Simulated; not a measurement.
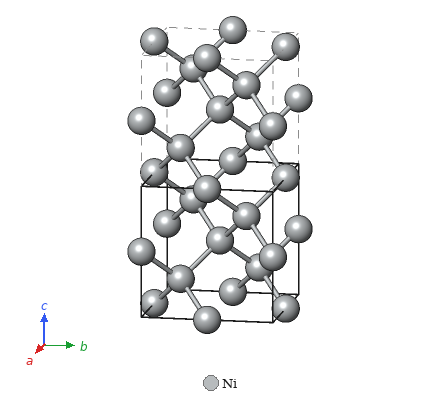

Ni (Fd-3m, No. 227): coordinates from a relaxation with the program, DFT, revPBE, plane waves (420 eV) with PAW, scalar-relativistic; the starting structure was generated, so it need not be a known form of this composition.

```
CELL_PARAMETERS angstrom
5.14581 0.00000 0.00000
0.00000 5.14581 0.00000
0.00000 0.00000 5.14581
ATOMIC_POSITIONS crystal
Ni 0.75000 0.75000 0.75000
Ni 0.00000 0.50000 0.00000
Ni 0.75000 0.25000 0.25000
Ni 0.00000 0.00000 0.50000
Ni 0.25000 0.75000 0.25000
Ni 0.50000 0.50000 0.50000
Ni 0.25000 0.25000 0.75000
Ni 0.50000 0.00000 0.00000
```

**What will a HAADF-like image along [111] show? Simulation: incoherent imaging, intensity Z^1.8 per atom, probe width 1.30 Å, thin sample. The display is stretched by a gamma of 0.65; percentages refer to the linear signal. Shot noise was added.**

The columns repeat on a hexagonal net with a repeat of 2.10 Å (plane group p6mm). All columns are alike (Ni). The shortest distance between visible columns is 2.10 Å in projection. Along the beam the structure repeats every 8.91 Å (by the cell; the image doesn't show it).

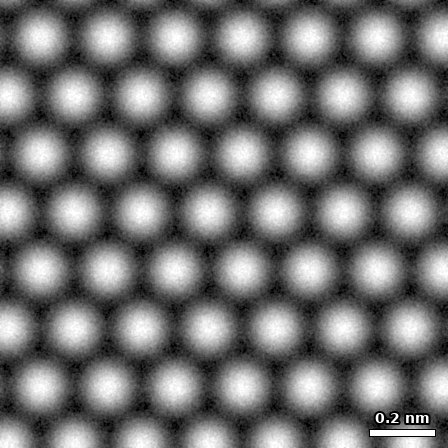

The simulated image.

Run time: the revPBE relaxation behind this (2 atoms in its input) took 57 s on 2 threads of Intel Xeon Platinum 8259CL (Skylake/Cascade Lake). The host was shared with other jobs. The program was a development build.
